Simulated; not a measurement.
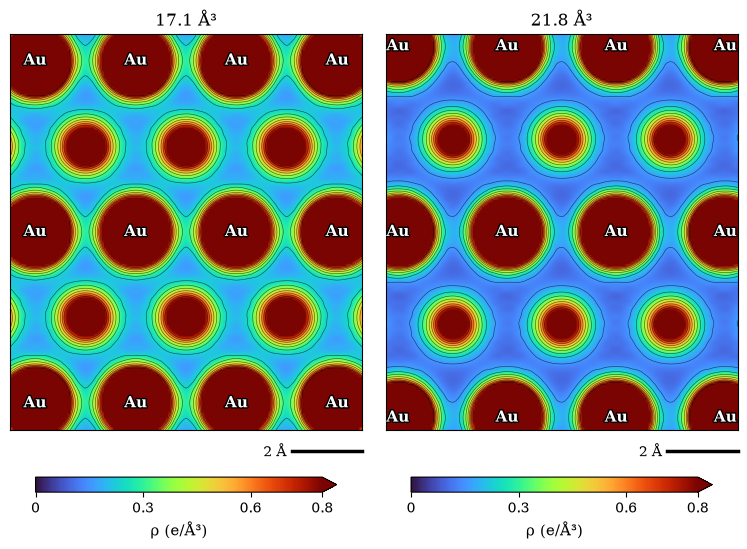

Au. The valence charge density (pseudo) of cells scaled evenly to different volumes (given per atom above each panel), on the (100) plane of each (indices in the axes of the cell below), at one length scale and on one colour scale.

A generated structure, not necessarily the stable one.

These are results of DFT, BLYP, plane waves (420 eV) with PAW, scalar-relativistic, not measurements.

Core electrons are frozen (PAW), and the valence fields are smoothed inside the atomic spheres.

The largest cell:

```cif
data_structure
_symmetry_space_group_name_H-M 'P 1'
_symmetry_Int_Tables_number 1
_cell_length_a 3.0945
_cell_length_b 3.0945
_cell_length_c 5.2637
_cell_angle_alpha 90.000
_cell_angle_beta 90.000
_cell_angle_gamma 120.000
_cell_volume 43.65
loop_
_atom_site_label
_atom_site_type_symbol
_atom_site_fract_x
_atom_site_fract_y
_atom_site_fract_z
_atom_site_occupancy
Au1 Au 0.33333 0.66667 0.25000 1
Au2 Au 0.66667 0.33333 0.75000 1
```

| volume (Å³/atom) | Au–Au contact in the plane (Å) | ρ at its midpoint (e/Å³) | 
| --- | --- | --- |
| 17.15 | 2.855 | 0.291 | 
| 19.49 | 2.980 | ? | 
| 21.83 | 3.094 | 0.188 | 

> Estimate the missing row, and compare with the calculation.

Over the known rows ln ρ falls by 1.83 per Å of Au–Au distance (the line through the two), which gives 0.232 e/Å³ at 2.980 Å; the calculation gives 0.226 e/Å³.

Timing: 3 timed runs behind this (inputs of 2 atoms) needed 2.6 to 5.9 s of wall time each, on 2 threads (processor not recorded). The program was a development build.
